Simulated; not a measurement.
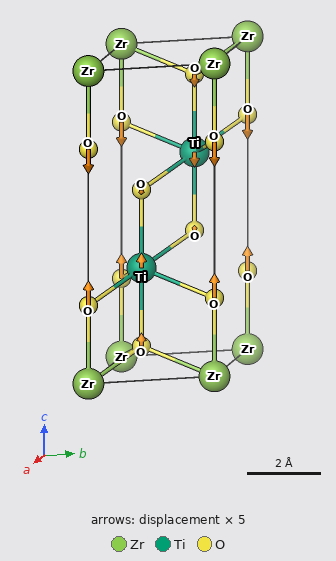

This is a relaxation of crystalline ZrTi₂O₆ (a generated structure, set up in P-3m1) (coarse preliminary run). The starting structure is drawn; orange arrows show the displacements (the part carried along by the change of the cell is left out), 5 times their true length.

The picture is a ball-and-stick view of the cell of the calculation, seen slightly off an axis.

Level of theory: DFT PBE, scalar-relativistic, plane waves, PAW. Settings: plane-wave cutoff 420 eV; k-point mesh 6 × 6 × 2; occupations gaussian; smearing width 0.1 eV; collinear spin; cell and atoms relaxed; force threshold 0.04 eV/Å; at most 70 steps.

**Which element moves most?**

Oxygen: up to 0.14 Å, against 0.09 Å for titanium.

**What happened in the run?**

The largest moves relative to the cell, 0.14 Å, are those of O atoms. By element the largest moves are O 0.14 Å, Ti 0.09 Å. Zr stays in place. The volume changes by −9.8 %, with a = b 3.610 → 3.519 Å (−2.5 %), c 8.843 → 8.393 Å (−5.1 %). Near-neighbour distances that change, for instance: O–Ti 2.211 → 1.976 Å, O–Ti 2.211 → 2.109 Å, O–Ti 2.211 → 2.132 Å, O–Zr 2.211 → 2.176 Å. The space group stays P-3m1 (No. 164). After 5 accepted moves (7 points after the start) the energy has fallen by 102 meV per atom. Largest force component: 0.94 eV/Å at the start, 0.025 eV/Å at the end. The pressure goes from −18.78 to 0.12 GPa. At 2 points the geometry stayed and the basis and grid were re-selected for the new cell (energy shift of 2.9 meV per atom at most each time). The program noted that the starting moments weren't kept. Cost: 83 s on 1 thread of Arm Neoverse V1, with other jobs on the host, peak memory 0.46 GiB.
